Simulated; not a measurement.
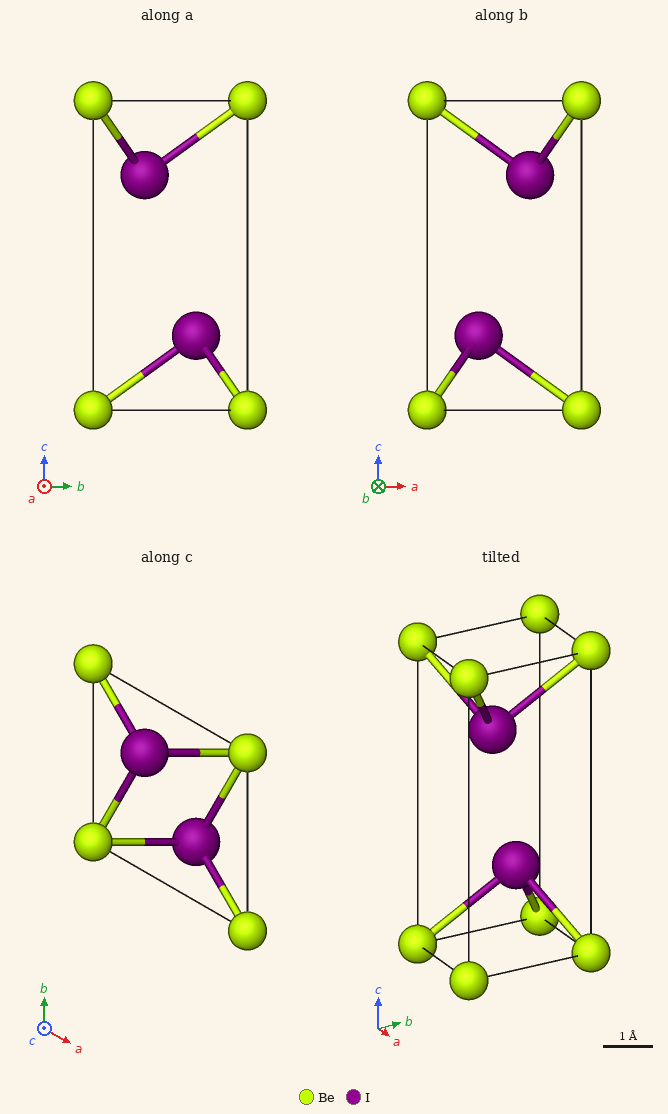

View along the a axis, along the b axis, along the c axis and slightly off an axis, drawn as a ball-and-stick model. Atoms at the boundary of the conventional unit cell (the box) are drawn once for each face, edge or corner they touch.

Lattice parameters: a = 3.6376 Å, b = 3.6376 Å, c = 6.3181 Å, α = 90.000°, β = 90.000°, γ = 120.000°.

Write down what is shown as a CIF in P1 with every atom of the cell, with free fractional coordinates to two decimals.

Answer.
```cif
data_structure
_symmetry_space_group_name_H-M 'P 1'
_symmetry_Int_Tables_number 1
_cell_length_a 3.6376
_cell_length_b 3.6376
_cell_length_c 6.3181
_cell_angle_alpha 90.000
_cell_angle_beta 90.000
_cell_angle_gamma 120.000
_cell_volume 72.40
loop_
_atom_site_label
_atom_site_type_symbol
_atom_site_fract_x
_atom_site_fract_y
_atom_site_fract_z
_atom_site_occupancy
Be1 Be 0.00 0.00 0.00 1
I1 I 0.3333 0.6667 0.24 1
I2 I 0.6667 0.3333 0.76 1
```

Provenance: a structure type filled with these elements by a generator (whether the compound takes this form wasn't checked). The cell was then strained or its atoms displaced on purpose. It went into a calculation with the program.

At this level of theory the cell isn't at rest (compressed, at 8 GPa), so its distances can differ from those at equilibrium, the more so the softer the solid.

The r2SCAN single point behind this (3 atoms in its input) took 4.5 s of wall time on 4 threads (processor not recorded). The program was a development build.
